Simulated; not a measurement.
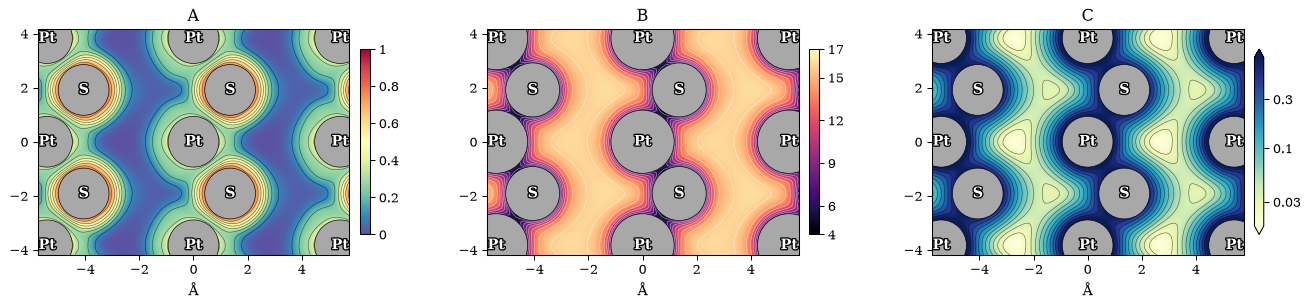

PtS: 3 fields on the (011) plane of the conventional cell, with unlabelled colour scales. Grey discs cover the atomic cores.

Space group F-43m; started from the zincblende prototype, which need not be the ambient phase; the program warned that a starting moment wasn't kept.

Level of theory: DFT PBE, spin-orbit coupling, plane waves, PAW.

The panels show electron localisation function, electrostatic potential energy of an electron and valence pseudo-density in some order. Assign them.

Panel A: electron localisation function. Panel B: electrostatic potential energy of an electron (low next to the atoms, rising into the space between them). Panel C: valence pseudo-density. From the grid: Pt–S (2.35 Å): the density is about 0.71 e/Å³ at the midpoint; the ELF peaks at about 0.85 in the valence shell of S, 0.7 Å from its nucleus, and is about 0.40 at the midpoint.

Time and hardware: the PBE single point with spin-orbit coupling behind this (2 atoms in its input) took 52 s on 2 threads of Arm Neoverse V2, with a peak memory of 0.64 GiB. The host was shared, so the time is rough. The program was a development build.
